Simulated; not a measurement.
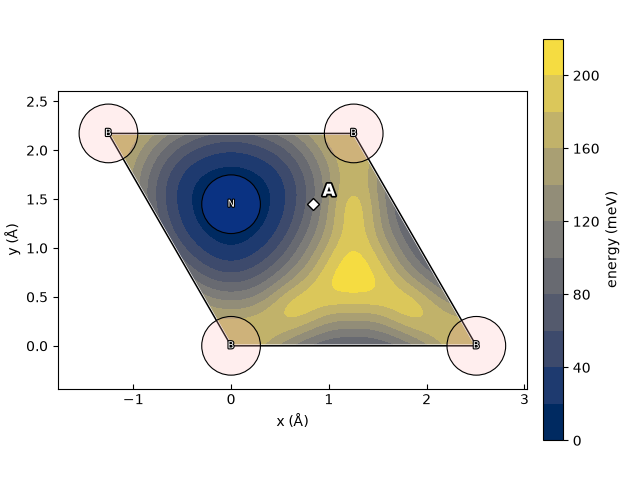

Cl on a two-dimensional sheet of BN of the honeycomb type (8 atoms of substrate and one adsorbate in a 2 × 2 cell). Cl is moved over the surface cell; relaxed at each place: the height of the adsorbate's atoms; substrate rigid; the origin of the map has the adsorbate above B1. Places are given modulo a cell vector. The map is drawn in real space over the plane of the surface. The scan uses a 6 × 6 grid; 10 points were computed and 26 follow by symmetry. Places are given in fractions of the 1 × 1 surface cell. Energies: meV, counted from the lowest grid point. Computed with an electronic-structure code, DFT PBE+D3(BJ), scalar-relativistic, plane waves, PAW. Settings: cutoff 420 eV, k-mesh 6×6×1, gaussian smearing 0.05 eV, spin-polarised.

The picture shows filled contours, labelled circles for the atoms of the top layer, the outline of one cell of the plane, the point A. Between grid points the surface is interpolated.

### Is A at rest? If not, where is it pushed?

A, at (4/6, 4/6) of the cell vectors, is not a stationary point. The computed force is 0.24 eV/Å in the plane, pointing left in the picture (components −0.24 and 0.03 eV/Å).

PAW datasets: the set soft_1.

Timing: the run behind this (9 atoms in its input) took 26 min on one thread of Arm Neoverse V1. Launch command: `dft run input.yaml --threads 1 --pin off --max-ram 3072MiB --backend cpu --events-out ev --progress --plain --runs-dir out`. The host was shared, and the program was a development build.
